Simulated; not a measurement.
**TiO2: a changed input and its effect**

System: TiO2 (I4₁/amd, 6 atoms in the cell).
Method of the first run: DFT, r2SCAN, plane waves, PAW, no spin polarisation.

The structure was built on a prototype by a generator. The geometry comes from this level: r2SCAN (a point of a series of strains). Text and figures count atoms from 1; the logs count them from 0 in places.

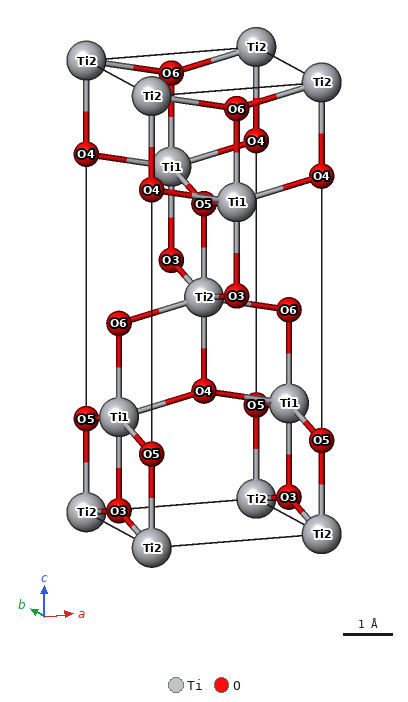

Figure 1. The structure as given in the input (ball-and-stick view of the cell 2 times as large as that of the calculation, set on its symmetry axes, seen slightly off an axis; atoms are numbered from 1 in the order of the input). Near neighbours in the crystal (not all of them lie inside the picture): Ti has 6 O at 1.93 to 1.99 Å; O has 3 Ti at 1.93 to 1.99 Å.

Input, the first run:
```yaml
crystal:
  lattice:
    - [-1.8888988106, 1.8888988106, 4.7917154967]
    - [1.8888988106, -1.8888988106, 4.7917154967]
    - [1.8888988106, 1.8888988106, -4.7917154967]
  atoms:
    - { symbol: Ti, position: [0.75, 0.25, 0.5] }
    - { symbol: Ti, position: [0.0, 0.0, 0.0] }
    - { symbol: O, position: [0.5427139662, 0.0427139662, 0.5] }
    - { symbol: O, position: [0.7927139662, 0.7927139662, 0.0] }
    - { symbol: O, position: [0.2072860338, 0.2072860338, 0.0] }
    - { symbol: O, position: [0.9572860338, 0.4572860338, 0.5] }
kpoints:
  mp_grid: { grid: [10, 10, 10] }
  band_path:
    path:
      - [0.0, 0.0, 0.0]
      - [0.0, 0.0, 0.5]
      - [0.25, 0.25, 0.25]
      - [0.0, 0.5, 0.0]
      - [0.5, 0.5, -0.5]
      - [0.2888485976, 0.7111514024, -0.2888485976]
      - [-0.2888485976, 0.2888485976, 0.2888485976]
      - [-0.0776971953, 0.0776971953, 0.5]
      - [0.5, 0.5, -0.0776971953]
      - [0.3, 0.3, -0.3]
      - [0.0, 0.0, 0.4375]
    npoints: 1
hamiltonian:
  xc: r2scan
scf:
  occupations: { method: fixed }
  n_extra_bands: 5
output:
  forces: true
  stress: true
  eigenvalues: true
```

Launched with:
```bash
dft run input.yaml --threads 2 --pin off --max-ram 20275MiB --backend cpu --events-out ev --progress --plain --runs-dir out
```

Hardware: 2 threads of AMD EPYC (Zen 3), 144 GiB of memory available, shared host.

Output, shortened to warnings, some set-up lines, iterations and results (the first run):
```
Basis set: ecut = 500 eV, 1693 PW (Γ), FFT grids on a1+a3, a2+a3, a3, exchange–correlation on 120×120×180 points (64 copies of the dense FFT grid, shifted against one another)
Symmetry: 16 space group operations
k-points: 102 of 1000
Initial density: superposition of atomic densities (neutral atoms: chi_scale 0, normalization atom), corrected by the library's trained network
[...]
SCF iter   1: F=—  HF=-7292.639636 eV  |F-HF|=—  |Δ(HF+E_count)|=         —  Δρ=2.70e-2  dr2=5.82e-1  dr2_τ=3.97e-1  ethr=1.77e-3  ⟨swp⟩=4.0  Hψ=11114  notcnv=0  defer=146
SCF iter   2: F=—  HF=-7292.825543 eV  |F-HF|=—  |Δ(HF+E_count)|=   1.86e-1  Δρ=3.65e-2  dr2=8.63e-1  dr2_τ=1.03e-1  ethr=1.21e-3  ⟨swp⟩=2.9  Hψ=6573  notcnv=0  defer=247
SCF iter   3: F=—  HF=-7292.663043 eV  |F-HF|=—  |Δ(HF+E_count)|=   1.63e-1  Δρ=6.46e-3  dr2=1.18e-2  dr2_τ=1.33e-3  ethr=1.21e-3  ⟨swp⟩=2.0  Hψ=4477  notcnv=0  defer=121
SCF iter   4: F=—  HF=-7292.663930 eV  |F-HF|=—  |Δ(HF+E_count)|=   8.87e-4  Δρ=2.27e-3  dr2=3.89e-3  dr2_τ=2.49e-4  ethr=2.47e-5  ⟨swp⟩=2.3  Hψ=4407  notcnv=0  defer=303
SCF iter   5: F=—  HF=-7292.663203 eV  |F-HF|=—  |Δ(HF+E_count)|=   7.28e-4  Δρ=2.94e-4  dr2=4.10e-5  dr2_τ=3.39e-6  ethr=8.11e-6  ⟨swp⟩=2.0  Hψ=4291  notcnv=0  defer=303
SCF iter   6: F=—  HF=-7292.663214 eV  |F-HF|=—  |Δ(HF+E_count)|=   1.12e-5  Δρ=3.92e-5  dr2=3.56e-7  dr2_τ=9.61e-8  ethr=8.54e-8  ⟨swp⟩=2.0  Hψ=4374  notcnv=0  defer=147
SCF iter   7: F=—  HF=-7292.663214 eV  |F-HF|=—  |Δ(HF+E_count)|=   3.52e-7  Δρ=3.09e-5  dr2=8.51e-7  dr2_τ=2.63e-8  ethr=2.08e-10  ⟨swp⟩=10.7  Hψ=14108  notcnv=0
SCF iter   8: F=-7292.663214 eV  HF=-7292.663214 eV  |F-HF|=4.22e-9  |Δ(HF+E_count)|=   1.56e-7  Δρ=2.44e-6  dr2=5.01e-9  dr2_τ=5.95e-11  ethr=2.08e-10  ⟨swp⟩=3.6  Hψ=13291  …
SCF 1 converged in 8 iterations: F = -7292.663214 eV  dr2 = 5.01e-9
NSCF: frozen V_eff on 11 k-points
SCF converged after 8 iterations
Free energy (F): -7292.663214 eV
Harris-Foulkes:  -7292.663214 eV  (|F-HF|=4.22e-9)
Internal energy: -7292.663214 eV  (E = F + TS)
E sigma→0 (E₀):  -7292.663214 eV
Fermi energy:    6.901088 eV
--- Per-component energies (eV) ---
  E_band       = -507.875490
  E_kinetic    = 1251.728907
  E_local      = -3571.030567  (includes V_loc(G=0)·N_el)
  E_nonlocal   = 191.965105
  E_hartree    = 1382.624758
  E_xc         = -482.716590
  E_vxc        = -693.320295  (∫ρ·V_xc dr)
  E_paw        = -2747.619645  (= ΣΔE_a)
  E_vpaw       = -498.332115  (= ΣTr[D̂ρ^β])
  E_aug_tail   = 0.004415  (compensation charges beyond the density's cutoff)
  E_vtau       = 45.861735  (kinetic-family band-sum trace: ∫τ·v_τ [+ j·A + Jᵃ·Aᵃ] dr)
  E_ewald      = -3316.984919
  E_core_change = -0.634678  (= ΣΔE_core)
  E_smearing   = -0.000000  (= −TS)
  E_closure    = 0.000000  (closes the sum)
  Σ components = -7292.663214   (vs F -7292.663214, Δ=0.00e0)
--- Forces (eV/Å), atoms counted from 1 ---
  atom   1  Ti    -0.00000000    -0.00000000     0.00000000
  atom   2  Ti     0.00000000     0.00000000    -0.00000000
  atom   3  O     -0.00000000    -0.00000000     0.00148938
  atom   4  O      0.00000000     0.00000000     0.00148938
  atom   5  O      0.00000000    -0.00000000    -0.00148938
  atom   6  O     -0.00000000     0.00000000    -0.00148938
  max |Σ_I F_I| component: 3.25e-18 eV/Å
--- Stress (GPa, compression-positive) ---
        0.018980      -0.000000       0.000000
       -0.000000       0.018980      -0.000000
        0.000000      -0.000000      -0.005103
  P = ⅓ Tr σ = 0.0110 GPa (0.110 kbar)
```

For the second run the input was changed thus:
```diff
-    - [-1.8888988106, 1.8888988106, 4.7917154967]
-    - [1.8888988106, -1.8888988106, 4.7917154967]
-    - [1.8888988106, 1.8888988106, -4.7917154967]
+    - [-1.964454763, 1.964454763, 4.9833841166]
+    - [1.964454763, -1.964454763, 4.9833841166]
+    - [1.964454763, 1.964454763, -4.9833841166]
-    - { symbol: O, position: [0.5427139662, 0.0427139662, 0.5] }
-    - { symbol: O, position: [0.7927139662, 0.7927139662, 0.0] }
-    - { symbol: O, position: [0.2072860338, 0.2072860338, 0.0] }
-    - { symbol: O, position: [0.9572860338, 0.4572860338, 0.5] }
+    - { symbol: O, position: [0.5476691498, 0.0476691498, 0.5] }
+    - { symbol: O, position: [0.7976691498, 0.7976691498, 0.0] }
+    - { symbol: O, position: [0.2023308502, 0.2023308502, 0.0] }
+    - { symbol: O, position: [0.9523308502, 0.4523308502, 0.5] }
-      - [0.0, 0.0, 0.4375]
```

Predict how the results change.

With the same functional and potentials, the second run lies 92.4 meV per atom higher. The gap on the mesh goes from 2.54 to 2.38 eV. The pressure goes from 0.01 to −18.66 GPa. The volume per atom goes from 11.40 to 12.82 Å³. The number of SCF iterations is the same. The plane waves at Γ go from 1693 to 1971.

Output, shortened to warnings, some set-up lines, iterations and results (the second run):
```
Basis set: ecut = 500 eV, 1971 PW (Γ), FFT grids on a1+a3, a2+a3, a3, exchange–correlation on 120×120×180 points (64 copies of the dense FFT grid, shifted against one another)
Symmetry: 16 space group operations
k-points: 102 of 1000
Initial density: superposition of atomic densities (neutral atoms: chi_scale 0, normalization atom), corrected by the library's trained network
[...]
SCF iter   1: F=—  HF=-7292.117366 eV  |F-HF|=—  |Δ(HF+E_count)|=         —  Δρ=2.71e-2  dr2=6.94e-1  dr2_τ=3.39e-1  ethr=1.77e-3  ⟨swp⟩=3.1  Hψ=11015  notcnv=0  defer=136
SCF iter   2: F=—  HF=-7292.124550 eV  |F-HF|=—  |Δ(HF+E_count)|=   7.18e-3  Δρ=1.54e-2  dr2=1.15e-1  dr2_τ=4.43e-2  ethr=1.44e-3  ⟨swp⟩=3.0  Hψ=6547  notcnv=0  defer=109
SCF iter   3: F=—  HF=-7292.108647 eV  |F-HF|=—  |Δ(HF+E_count)|=   1.59e-2  Δρ=4.14e-3  dr2=9.11e-3  dr2_τ=6.81e-4  ethr=2.39e-4  ⟨swp⟩=2.0  Hψ=4400  notcnv=0  defer=218
SCF iter   4: F=—  HF=-7292.108548 eV  |F-HF|=—  |Δ(HF+E_count)|=   9.92e-5  Δρ=1.34e-3  dr2=9.56e-4  dr2_τ=1.52e-4  ethr=1.90e-5  ⟨swp⟩=2.0  Hψ=4275  notcnv=0  defer=300
SCF iter   5: F=—  HF=-7292.108596 eV  |F-HF|=—  |Δ(HF+E_count)|=   4.82e-5  Δρ=2.50e-4  dr2=7.54e-5  dr2_τ=3.40e-6  ethr=1.99e-6  ⟨swp⟩=2.0  Hψ=4288  notcnv=0  defer=302
SCF iter   6: F=—  HF=-7292.108604 eV  |F-HF|=—  |Δ(HF+E_count)|=   7.66e-6  Δρ=5.44e-5  dr2=4.77e-6  dr2_τ=9.82e-8  ethr=1.57e-7  ⟨swp⟩=2.2  Hψ=3719  notcnv=0  defer=107
SCF iter   7: F=—  HF=-7292.108605 eV  |F-HF|=—  |Δ(HF+E_count)|=   7.82e-7  Δρ=2.81e-5  dr2=7.66e-7  dr2_τ=3.29e-8  ethr=9.94e-9  ⟨swp⟩=2.0  Hψ=4047  notcnv=0  defer=107
SCF iter   8: F=-7292.108605 eV  HF=-7292.108605 eV  |F-HF|=1.42e-8  |Δ(HF+E_count)|=   2.56e-8  Δρ=5.07e-6  dr2=2.45e-8  dr2_τ=2.07e-10  ethr=2.08e-10  ⟨swp⟩=8.5  Hψ=13955  …
SCF 1 converged in 8 iterations: F = -7292.108605 eV  dr2 = 2.45e-8
NSCF: frozen V_eff on 10 k-points
SCF converged after 8 iterations
Free energy (F): -7292.108605 eV
Harris-Foulkes:  -7292.108605 eV  (|F-HF|=1.42e-8)
Internal energy: -7292.108605 eV  (E = F + TS)
E sigma→0 (E₀):  -7292.108605 eV
Fermi energy:    5.363560 eV
--- Per-component energies (eV) ---
  E_band       = -576.833852
  E_kinetic    = 1236.205455
  E_local      = -3784.850750  (includes V_loc(G=0)·N_el)
  E_nonlocal   = 191.214601
  E_hartree    = 1458.782114
  E_xc         = -478.908562
  E_vxc        = -688.235535  (∫ρ·V_xc dr)
  E_paw        = -2744.993415  (= ΣΔE_a)
  E_vpaw       = -494.754906  (= ΣTr[D̂ρ^β])
  E_aug_tail   = 0.004225  (compensation charges beyond the density's cutoff)
  E_vtau       = 46.018880  (kinetic-family band-sum trace: ∫τ·v_τ [+ j·A + Jᵃ·Aᵃ] dr)
  E_ewald      = -3168.927595
  E_core_change = -0.634678  (= ΣΔE_core)
  E_smearing   = -0.000000  (= −TS)
  E_closure    = 0.000000  (closes the sum)
  Σ components = -7292.108605   (vs F -7292.108605, Δ=0.00e0)
--- Forces (eV/Å), atoms counted from 1 ---
  atom   1  Ti    -0.00000000     0.00000000     0.00000000
  atom   2  Ti     0.00000000     0.00000000     0.00000000
  atom   3  O     -0.00000000    -0.00000000    -0.00026518
  atom   4  O     -0.00000000    -0.00000000    -0.00026518
  atom   5  O     -0.00000000    -0.00000000     0.00026518
  atom   6  O     -0.00000000    -0.00000000     0.00026518
  max |Σ_I F_I| component: 6.51e-18 eV/Å
--- Stress (GPa, compression-positive) ---
      -19.655850       0.000000       0.000000
        0.000000     -19.655850       0.000000
        0.000000       0.000000     -16.679152
  P = ⅓ Tr σ = -18.6636 GPa (-186.636 kbar)
```

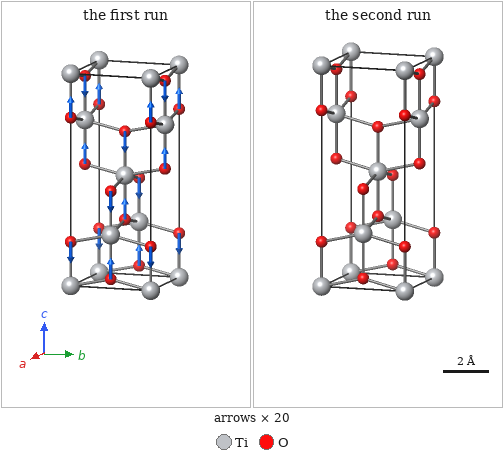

Figure 2. The two input geometries at one scale (ball-and-stick view of the cell 2 times as large as that of the calculation, set on its symmetry axes, seen slightly off an axis). The blue arrows on the first give the shifts of the atoms relative to the cell, with their mean removed, magnified 20 times. The largest moves relative to the cell, 0.049 Å, are those of O atoms. Ti stays in place. (The mean shift of all atoms is removed.) The volume changes by +12.5 %, with a = b 3.778 → 3.929 Å (+4.0 %), c 9.583 → 9.967 Å (+4.0 %). Among the contacts that change: O–Ti 1.933 → 2.021 Å, O–Ti 1.987 → 2.017 Å.

The two runs side by side:

| quantity | the first run | the second run |
| --- | --- | --- |
| outcome | converged | converged |
| free energy per atom (eV) | −1215.4439 | −1215.3514 |
| gap on the mesh (eV) | 2.54 | 2.38 |
| pressure (GPa) | 0.01 | −18.66 |
| volume per atom (Å³) | 11.40 | 12.82 |
| largest force (eV/Å) | 0.001 | 0.000 |
| SCF iterations | 8 | 8 |
| irreducible k-points | 102 | 102 |
| plane waves at Γ | 1693 | 1971 |
| wall time (shared host) | 12 s | 11 s |

For the second run: The cell is under a tension of 18.7 GPa at this level, so it is not at its volume of zero pressure.
